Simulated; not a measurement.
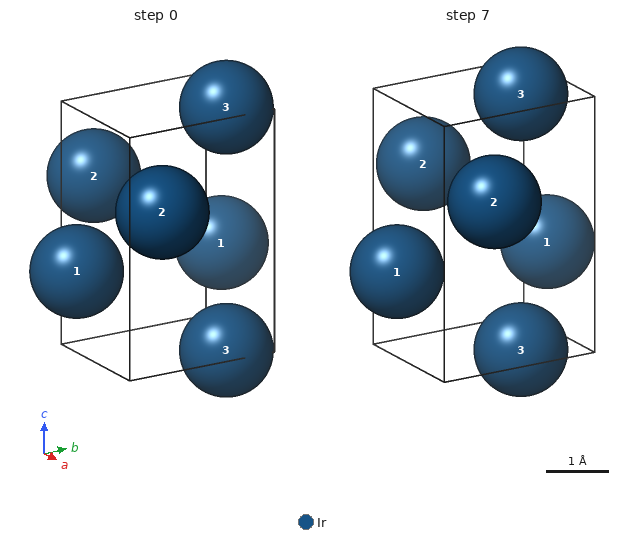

The structure of a crystal of Ir (built on the trigonal selenium_152 type) (coarse preliminary run) before (left) and after (right) a relaxation, at one scale.

The picture is a spheres-only view of the cell of the calculation, seen slightly off an axis.

Case: trigonal selenium type (P3_121, No. 152).

The calculation used DFT r2SCAN, scalar-relativistic, plane waves, PAW.

Input
```yaml
crystal:
  lattice:
    - [3.5455382034, 0.0, 0.0]
    - [-1.7727691017, 3.0705261543, 0.0]
    - [0.0, 0.0, 4.0225317782]
  atoms:
    - { symbol: Ir, position: [0.2254, 0.0, 0.3333333333] }
    - { symbol: Ir, position: [0.0, 0.2254, 0.6666666667] }
    - { symbol: Ir, position: [0.7746, 0.7746, 0.0] }
basis:
  ecutwfc: 500
kpoints:
  mp_grid: { grid: [6, 6, 4] }
hamiltonian:
  xc: r2scan
scf:
  occupations: { method: gaussian, width: 0.1 }
  lower_state_search: "off"
output:
  forces: true
  stress: true
  eigenvalues: true
relax:
  adjacent_minimum: "off"
  f_tol: 0.04
  max_steps: 70
  cell: { stress_tol: 0.4 }
```

**What changed between the two?**

The energy falls by 3947 meV per atom in 6 accepted moves (7 points after the start). Largest force component: 29 eV/Å at the start, under 0.0001 eV/Å at the end. Pressure: 186.21 GPa at the start and −0.18 GPa at the end. The SCF was repeated once at an unchanged geometry on a basis and grid sized afresh for the cell, which shifted the energy by 1.8 meV per atom at most. The largest moves relative to the cell, 0.40 Å, are those of Ir1, Ir2 and Ir3. Ir3 goes along [−1 −1 0]. The drawn cell changes as follows: a = b 3.546 → 3.683 Å (+3.9 %), c 4.023 → 4.233 Å (+5.2 %); the volume changes by +13.6 %. Some distances before and after: Ir1–Ir2 1.927 → 2.552 Å, Ir1–Ir2 (another image) 2.790 → 2.552 Å. Among the angles between lasting bonds that change: Ir2–Ir1–Ir3 156.3° → 180.0°, Ir2–Ir1–Ir3 65.5° → 87.6°, Ir2–Ir1–Ir3 161.2° → 180.0°. The space group (tolerance 0.01 Å) goes from P3_121 (No. 152) to R-3m (No. 166).

Limits of the set-up: the k-point mesh may be coarse for a cell with partly filled bands.

The r2SCAN cell relaxation behind this (3 atoms in its input) needed 77 s of wall time on one thread (processor not recorded). The program was a development build.
